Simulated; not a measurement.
System: Rh.

Method: a formula put on the sites of a structure type, uncorrected energy per atom over the elements' standard states (H N O F Cl as gases), plane-wave PAW DFT, cell and atoms relaxed at 0 K and 0 GPa, spin start parallel or as listed, metals to 4 meV/atom. Level: PBE, no spin polarisation.

wave cutoff 420 eV.

The names give the starting types; a cell can relax into another structure.

What does the calculation give for the energy above the element's standard state of each starting structure type? The cases: beta-tin type; diamond type; omega type; Hg type; Ga type.

The same space group, volume and energy are reached by omega type and Hg type (No. 191). The lowest is Ga type, at 0.211 eV/atom; the next, omega type, is 0.016 eV/atom higher.

```json
{"starting structure type": "beta-tin type", "energy above the element's standard state (eV/atom)": "0.546", "volume per atom (Å³)": "15.60", "final space group number": "141"}
{"starting structure type": "diamond type", "energy above the element's standard state (eV/atom)": "1.110", "volume per atom (Å³)": "20.93", "final space group number": "227"}
{"starting structure type": "omega type", "energy above the element's standard state (eV/atom)": "0.227", "volume per atom (Å³)": "14.43", "final space group number": "191"}
{"starting structure type": "Hg type", "energy above the element's standard state (eV/atom)": "0.227", "volume per atom (Å³)": "14.44", "final space group number": "191"}
{"starting structure type": "Ga type", "energy above the element's standard state (eV/atom)": "0.211", "volume per atom (Å³)": "14.79", "final space group number": "63"}
```

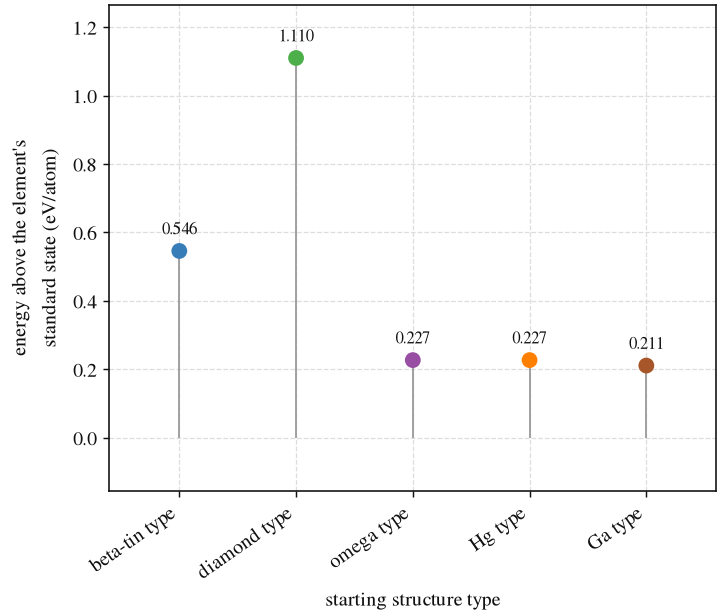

Run times: 5 timed runs behind this (PBE cell relaxation; inputs of 2 to 3 atoms) took 23 s to 2.6 min of wall time each (median 48 s), on one thread (processor not recorded). The program was a development build.
